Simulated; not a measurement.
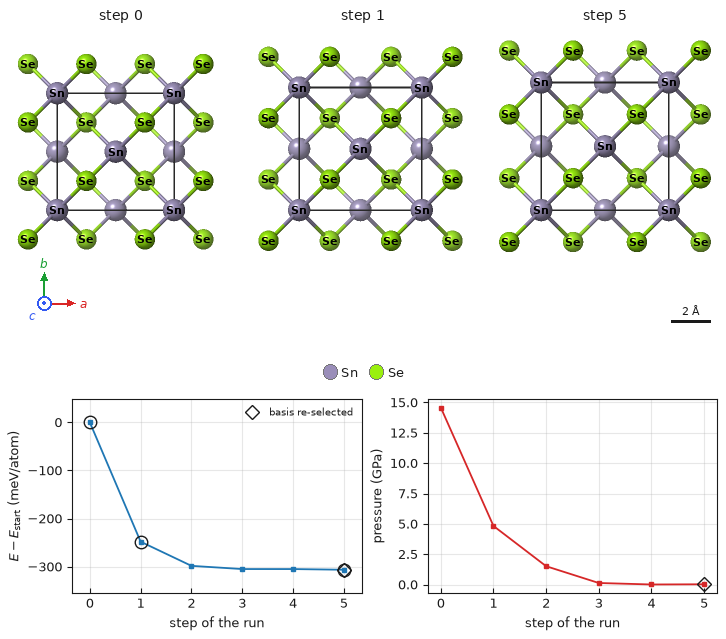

Frames of a relaxation of solid SnSe (built on the BeS-216 type type), marked on the history of the run. A ball-and-stick model of the conventional cell (4 times the calculation's cell), seen along the c axis. Lengths and directions refer to the drawn axes.

The calculation used DFT, PBEsol, plane waves, PAW. (plane-wave cutoff 420 eV; k-point mesh 6 × 6 × 6; occupations fermi dirac; smearing width 0.03 eV; no spin polarisation; cell and atoms relaxed; force threshold 0.01 eV/Å; at most 120 steps)

> What happens along the run?

After 4 accepted moves (5 points after the start) the energy has fallen by 306 meV per atom. All forces vanish by symmetry, so only the cell relaxes. The pressure goes from 14.58 to 0.02 GPa. At 1 point the geometry stayed and the basis and grid were re-selected for the new cell (energy shift of 1.4 meV per atom at most each time). The atoms keep their places relative to the cell (all moves are under 0.005 Å). The volume changes by +30.1 %, with a = b = c 6.094 → 6.653 Å (+9.2 %). Among the contacts that change: Se–Sn 2.639 → 2.881 Å. The space group stays F-43m (No. 216). The run took 4.8 s on 2 threads of Arm Neoverse V2, on a shared host, peak memory 0.35 GiB. Energy changes below include the shifts from bases selected anew. From step 0 to 1: volume +15.3 %, energy −248 meV per atom. From step 1 to 5: volume +12.8 %, energy −58.3 meV per atom.
